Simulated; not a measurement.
Given this structure, the input geometry of an electronic-structure calculation (not necessarily at equilibrium); the starting structure was generated, so it need not be a known form of this composition, written in its standard cell:

```xyz
8
Lattice="5.6873 0.0000 0.0000 0.0000 5.6873 0.0000 0.0000 0.0000 5.6873" Properties=species:S:1:pos:R:3 pbc="T T T"
Ti    0.0000    0.0000    0.0000
As    1.4218    1.4218    4.2654
Ti    0.0000    2.8436    2.8436
As    1.4218    4.2654    1.4218
Ti    2.8436    0.0000    2.8436
As    4.2654    1.4218    1.4218
Ti    2.8436    2.8436    0.0000
As    4.2654    4.2654    4.2654
```

> What does the kinematic electron diffraction pattern along [001] look like at 200 kV (B = 0.5 Å²)?

The spots form a square net with both shortest vectors at d = 2.84 Å, 90.0° apart. They are 2 0 0 (weak) and 0 2 0 (weak). The pattern has symmetry 4mm. The lattice centring (F) removes all reflections that break h + k = 2n, h + l = 2n.

Strongest reflections with d > 0.87 Å, one of each family (|F|² from tabulated Gaussian fits of the electron scattering factors, times a small damping for the curvature of the Ewald sphere):

```csv
hkl,d (Å),I (strongest = 100)
2 2 0,2.011,100
4 0 0,1.422,44
4 4 0,1.005,17
6 2 0,0.899,12
2 0 0,2.844,1
4 2 0,1.272,0
```

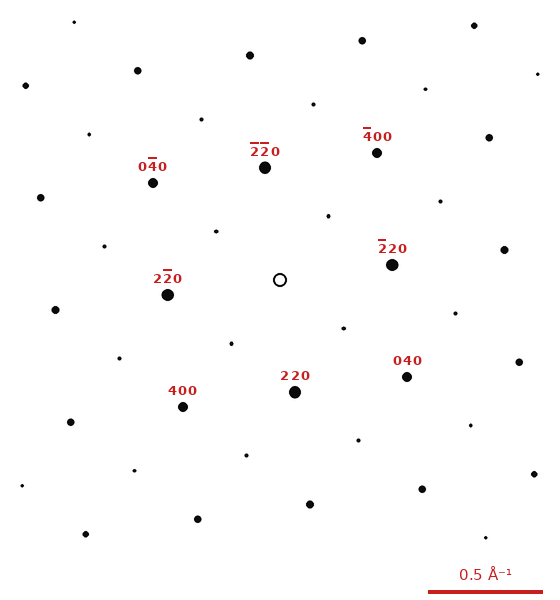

Calculated pattern, seen from the source side with [001] pointing towards the source.

The PBEsol single point behind this (2 atoms in its input) took 8.1 s on 4 threads (processor not recorded). The program was a development build.
